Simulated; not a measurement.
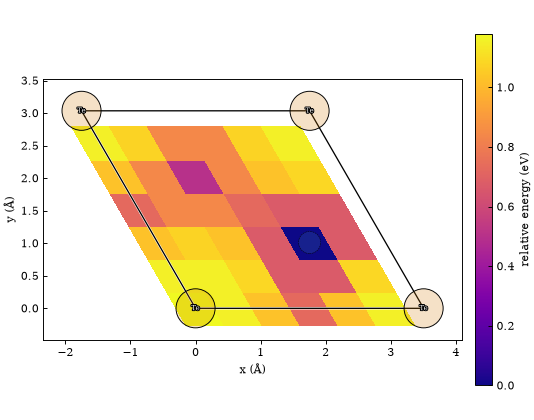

Energy landscape of C on a two-dimensional sheet of Te₂Mo of the 1H type (3 atoms of substrate and one adsorbate in a 1 × 1 cell). 
- C is moved over the surface cell; relaxed at each place: the height of the adsorbate's atoms; substrate rigid; the origin of the map has the adsorbate above Te2.
- Places are given modulo a cell vector. The map is drawn in real space over the plane of the surface.
- The grid has 6 × 6 points; 10 points were computed and 26 follow by symmetry.
- Energies are in eV, from the lowest grid point.
- Energies and slopes of some neighbouring points disagree (a jump in structure or state, or too coarse a mesh). The magnetic moment jumps between some neighbouring points. With one adsorbate in each 1 × 1 cell, its nearest image is 3.5 Å away, so neighbouring adsorbates interact.
- Method: DFT PBE+D3(BJ), scalar-relativistic, plane waves, PAW. Settings: cutoff 420 eV, k-mesh 9×9×1, gaussian smearing 0.05 eV, spin-polarised.

Drawn: one coloured cell a grid point, labelled circles for the atoms of the top layer and small ones for the second layer, the outline of one cell of the plane. 

### Where are the lowest and the highest points?

The lowest grid point is at a threefold hollow over a second-layer Mo atom, (4/6, 2/6) of the cell vectors. The highest grid point, the top site over a surface Te atom, (0/6, 0/6) of the cell vectors, lies 1.18 eV above the lowest. At the lowest point the adsorbate has 3 Te at 2.21 Å as nearest neighbours, at the highest 1 Te at 2.09 Å. Its relaxed height above the top atom is 0.90 Å at the lowest and 2.09 Å at the highest point.

The values on the grid:

| second ↓, first → | 0/6 | 1/6 | 2/6 | 3/6 | 4/6 | 5/6 |
| --- | --- | --- | --- | --- | --- | --- |
| 5/6 | 1.15 | 1.08 | 0.84 | 0.84 | 1.08 | 1.15 |
| 4/6 | 1.02 | 0.84 | 0.50 | 0.84 | 1.02 | 1.09 |
| 3/6 | 0.72 | 0.84 | 0.84 | 0.72 | 0.67 | 0.67 |
| 2/6 | 1.02 | 1.08 | 1.02 | 0.67 | 0.00 | 0.67 |
| 1/6 | 1.15 | 1.15 | 1.09 | 0.67 | 0.67 | 1.09 |
| 0/6 | 1.18 | 1.15 | 1.02 | 0.72 | 1.02 | 1.15 |

The input of one point:

```yaml
crystal:
  lattice:
    - [3.5045961074, 0.0, 0.0]
    - [-1.7522980537, 3.035069259, 0.0]
    - [0.0, 0.0, 19.1332137024]
  atoms:
    - { symbol: Mo, position: [0.0, 0.0, 0.3040057432] }
    - { symbol: Te, position: [0.3333333333, 0.6666666667, 0.3989509458] }
    - { symbol: Te, position: [0.3333333333, 0.6666666667, 0.2090605406] }
    - { symbol: C, position: [1.0, 1.0, 0.4328173134], spin: 2.0 }
basis:
  ecutwfc: 420
kpoints:
  mp_grid: { grid: [9, 9, 1] }
hamiltonian:
  xc: pbe
  pseudopotentials: { kind: paw, paw: { folder: soft_1 } }
  dispersion: d3bj
scf:
  occupations: { method: gaussian, width: 0.05 }
output:
  forces: true
  eigenvalues: true
  populations: true
magnetization:
  spin_polarized: true
relax:
  adjacent_minimum: "off"
  f_tol: 0.025
  max_steps: 16
  constraints: [{ sites: [0, 1, 2] }, { sites: [3], fix: xy }]
efield:
  axis: 3
  dipole_correction: true
  ramp_width: 0.04
```

Each point was launched as `dft run input.yaml --threads 2 --pin off --max-ram 6144MiB --backend cpu --events-out ev --progress --plain --runs-dir out`. The whole map (10 points run) took 12 min on 2 threads of Arm Neoverse V2, with other jobs on the host.
